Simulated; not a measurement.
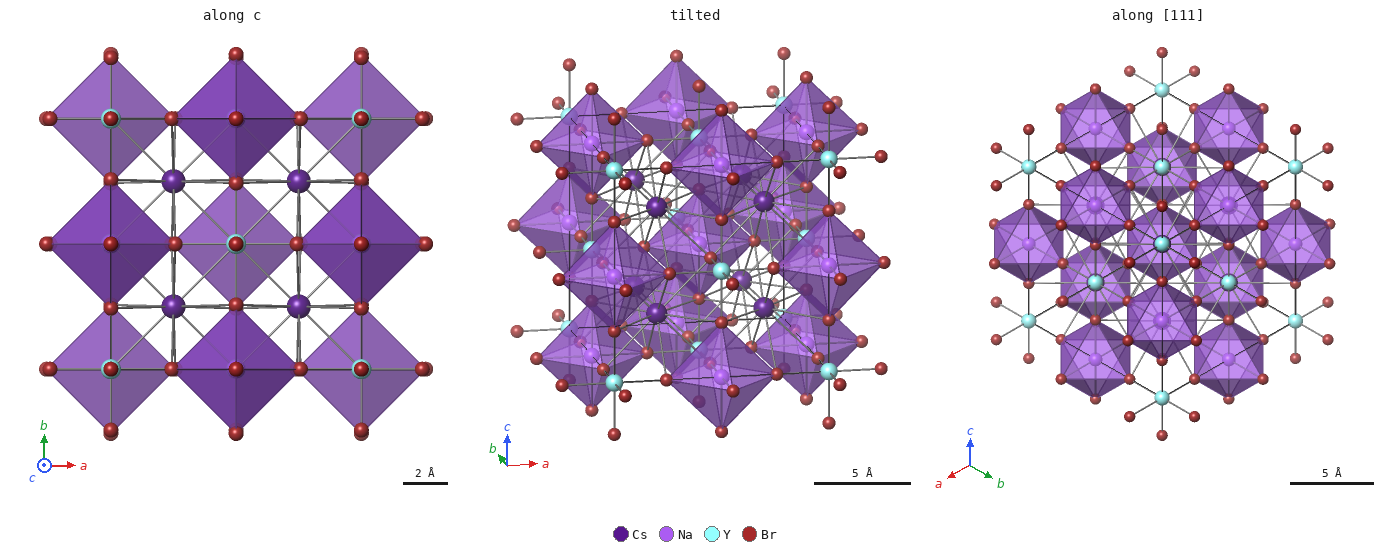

Polyhedral representation of a periodic structure, projected along the c axis, slightly off an axis and along [111]. One conventional unit cell is framed, with atoms on its boundary repeated. A few atoms beyond the faces are included.

The composition is Cs$_{2}$NaYBr$_{6}$.

Q: Identify the structure type.

A: Double perovskite (elpasolite, K₂NaAlF₆ type).

Q: To which atoms is each Na bonded?

A: Six Br in an octahedral arrangement at about 3.0 Å.

Q: Which atoms are bonded to Br?

A: Four Cs, one Na and one Y in a distorted octahedral arrangement (about 4.1 Å to Cs, 3.0 Å to Na, 2.8 Å to Y).

Q: What kind of network do the bonds form?

A: With all bonds counted the structure is a three-dimensional framework. Leaving out the bonds to Cs and Na, what remains is separate YBr6 groups.

Origin of the cell: a structure type known for this compound. Earlier steps of the study may have refined or changed the cell and positions. It went into a calculation with the program.

Cost: the PBE single point behind this (10 atoms in its input) needed 2.6 s of wall time on 8 threads (processor not recorded). Command: `dft run input.yaml --threads 8 --pin off --max-ram 12288MiB --backend cpu --events-out ev --progress --plain --runs-dir out`. The program was a development build.
